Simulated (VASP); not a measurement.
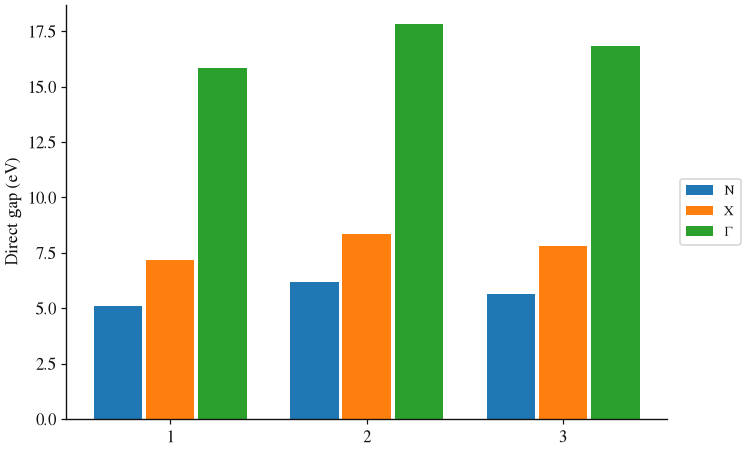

Direct gap at each named k point, by several methods on one cell of tetragonally strained zincblende LiH, space group I-4m2 (No. 119), 2 atoms in the primitive cell, biaxial_xy strain +4.2%; a = 3.160 Å, c = 4.290 Å (tetragonal axes). All runs are without spin-orbit coupling and carry no moments. In reduced coordinates of the cell that was run, N is (0, 0, 0.5) and X is (0, 0.5, 0.5). The smallest gap is indirect or lies off these points.

### Which column is which method? They are r2SCAN, PBE and HSE06.

1 is PBE; 2 is HSE06; 3 is r2SCAN.

```csv
method,program,N (eV),X (eV),Γ (eV)
PBE,VASP,5.08,7.19,15.84
r2SCAN,VASP,5.64,7.82,16.84
HSE06,VASP,6.20,8.33,17.81
```

### Does HSE06 open these direct gaps by one amount over PBE?

The shifts are +1.12 eV at N, +1.14 eV at X and +1.97 eV at Γ, and at points that aren't plotted +1.12 eV (Z): over the named points that both runs hold, a spread of 0.85 eV on a mean of 1.34 eV, so one shift doesn't describe them.

Settings. PBE: VASP PAW PBE potentials, release 64 (Li_sv, H), 10×10×10 k mesh, 520 eV cutoff, Fermi-Dirac smearing of 0.02 eV (VASP 6.6.1). r2SCAN: VASP PAW PBE potentials, release 64 (Li_sv, H), 10×10×10 k mesh, 520 eV cutoff, Gaussian smearing of 0.01 eV (VASP). HSE06: VASP PAW PBE potentials, release 64 (Li_sv, H), 8×8×8 k mesh, 520 eV cutoff, Gaussian smearing of 0.01 eV (VASP).

The cell was built by a generator and needn't be a form met in nature. The cell was built from a pattern and not relaxed, so its bond lengths can be off. LDA, GGA and most meta-GGA functionals understate gaps. r2SCAN and HSE06: the PAW data sets were made with another functional. Over all k points computed the smallest gap is 4.03 eV in PBE, 4.60 eV in r2SCAN and 5.08 eV in HSE06. In reduced coordinates of the cell that was run, Z is (−0.5, −0.5, 0).

Wall times with 2 atoms in the input: PBE single point, 21 s; r2SCAN single point, 37 s; HSE06 single point, 14 min. They ran on one MPI rank of Intel Xeon Platinum 8488C (Sapphire Rapids). Launch command: `mpirun -np 1 vasp_std > vasp.out`. Each time covers all that its run computed. The hosts were shared with other jobs.
